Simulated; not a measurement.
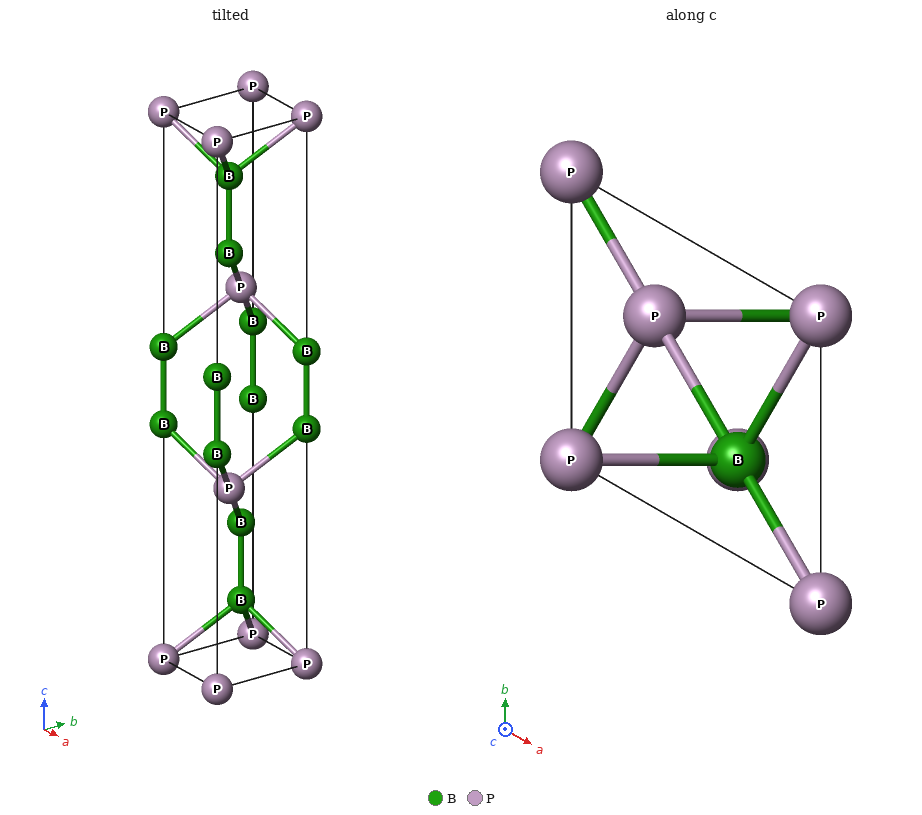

We look at a ball-and-stick model of the crystal slightly off an axis and along the c axis. The parallelepiped is the conventional unit cell. Cell: a = 3.03 Å, b = 3.03 Å, c = 11.77 Å, α = 90.00°, β = 90.00°, γ = 120.00°.

Starting structure: a structure type filled with these elements by a generator (whether the compound takes this form wasn't checked). Earlier steps of the study may have refined or changed the cell and positions. It was run through an electronic-structure code as a DFT input.

**Notes on the structure:**

Chemical formula B$_{2}$P. The space group is R-3m (No. 166); the lattice is rhombohedral (trigonal R). Cell content 6 B, 3 P; Z = 3. The neighbours of B are three P and one B (about 2.1 Å to P, 1.7 Å to B). Each P atom is coordinated by six B in an octahedral arrangement at about 2.1 Å. The bonds build a three-dimensional framework.

Run with an electronic-structure code, DFT PBE, scalar-relativistic, plane waves, PAW and these settings: a 420 eV plane-wave basis, k-points about 0.14 Å⁻¹ apart, Gaussian smearing of 0.1 eV, no spin polarisation.

**What is the electronic character?**

No gap: in this calculation bands cross the Fermi level.

**What does a Bader analysis give?**

B +0.17 e; P -0.33 e.

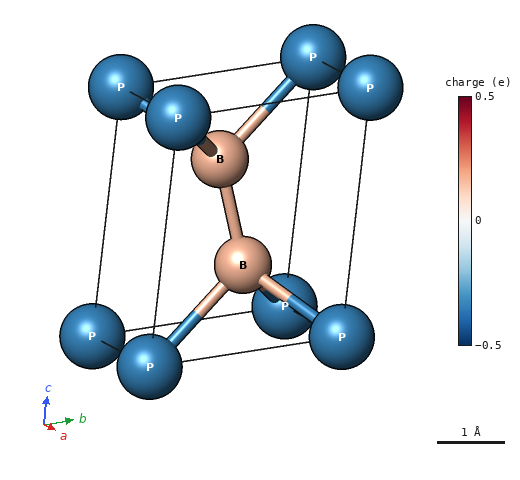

The atoms coloured by those charges. The run's cell of 3 atoms is drawn in a reduced setting, so axes and origin can differ from the first picture.

**Can this geometry be taken as optimised?**

Yes. All forces vanish to within 0.01 eV/Å. The pressure is 0.0 GPa, close to zero.

The PBE single point behind this (3 atoms in its input) took 78 s of wall time on one thread of AMD EPYC (Zen 3), with a peak memory of 0.56 GiB. Command: `dft run input.yaml --threads 1 --pin off --max-ram 2560MiB --backend cpu --events-out ev --progress --plain --runs-dir out`. The host was shared, and the program was a development build.
